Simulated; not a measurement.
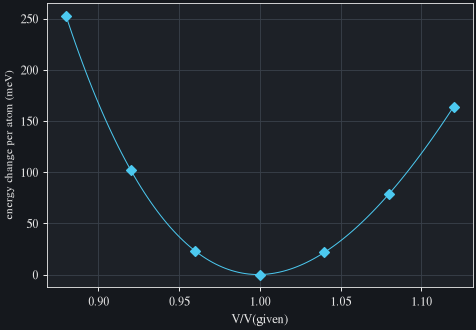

Plotted: energy change per atom against V/V(given).

Computed with an electronic-structure code: plane-wave DFT, scalar-relativistic PAW made under PBE with cores redone for the functional, no dispersion; the given relaxed cell is scaled uniformly, energy at zero smearing counts from the unscaled cell, pressure at the given Fermi-Dirac smearing is positive in compression. Level: PBEsol, no spin polarisation.

> For which of these solids was it computed?
A. Yb, P6/mmm (No. 191), 32.1 Å³/atom
B. Ru, P6/mmm (No. 191), 13.7 Å³/atom
C. Si, P6_3/mmc (No. 194), 14.0 Å³/atom

B, Ru: energy change per atom from 0 meV to 252 meV, V0 13.64 Å³/atom, B0 327 GPa. The others give: Si, energy change per atom from 0.00 meV to 71.24 meV, V0 14.01 Å³/atom, B0 93.6 GPa; Yb, energy change per atom from 0.00 meV to 35.03 meV, V0 31.93 Å³/atom, B0 21.9 GPa.

Cost: 21 timed runs behind this (PBEsol equation of state; inputs of 3 to 4 atoms) took 2.4 to 8.9 s of wall time each (median 4.3 s), on 2 threads of Arm Neoverse N1 or Arm Neoverse V1 (where recorded). Some hosts were shared, so the times are rough. The program was a development build.
